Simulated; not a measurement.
System: ZnCdS₂ (ordered alloy on zincblende lattice), space group P-4m2 (No. 115), 4 atoms in the cell, relaxed with r2SCAN; a = 3.957 Å, c = 5.700 Å (tetragonal axes). Starting point: PBE, built-in PAW set, no spin polarisation, no spin-orbit coupling, 4×4×4 k mesh, 420 eV cutoff, fixed occupations. Many-body step: G0W0 with empty bands 266, screening cutoff 120 eV and frequency treatment contour deformation.

In PBE the smallest gap over these k points is 1.44 eV, with direct gaps of 1.44 eV at Γ, 3.54 eV at R and 5.36 eV at M.

Question: What does G0W0 give?

Answer: Over the k points that were corrected, the smallest gap goes from 1.44 eV in PBE (direct at Γ) to 2.37 eV in G0W0 (direct at Γ), a change of +0.93 eV (+65 %). Counted from the valence top, the lowest empty level moves by +0.93 eV at Γ, +1.03 eV at R and +0.77 eV at M; over the 7 points that were corrected the shifts run from +0.77 to +1.14 eV: a spread of 0.37 eV on a mean of 0.98 eV, so one scissor shift doesn't describe this level. Only two empty levels a point were corrected, so a higher one could drop under them. The top filled level also moves against the valence top, by −0.09 eV at M. The quasiparticle weight (renormalisation factor) lies between 0.73 and 0.80 for the top filled and first empty levels.

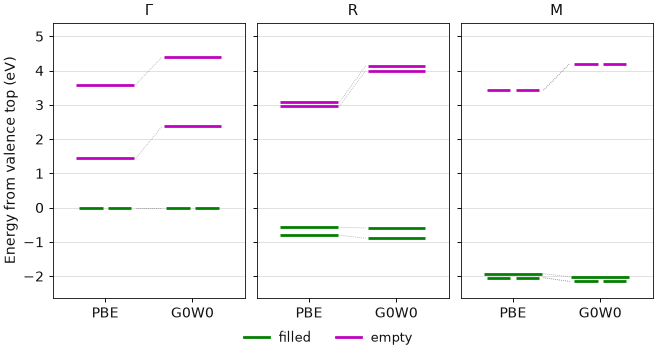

Levels at Γ, R and M in PBE and in G0W0, each set counted from its own valence top. Degenerate partners of corrected states are drawn at the same energy.

| k point | PBE direct gap (eV) | G0W0 direct gap (eV) |
| --- | --- | --- |
| Γ | 1.44 | 2.37 |
| R | 3.54 | 4.60 |
| M | 5.36 | 6.22 |

The filled d shell of Cd and Zn makes such GW gaps lie low. The k mesh is thin for GW. The cell was built by a generator and needn't be a form met in nature. Bands, cutoffs and mesh are finite, so these values aren't at the basis limit.

Cost: the run behind this (4 atoms in its input) took 3.6 min of wall time on 2 threads (processor not recorded). Command: `dft run input.yaml --threads 2 --pin off --max-ram 2211MiB --backend cpu --events-out ev --progress --plain --runs-dir out`. The program was a development build.
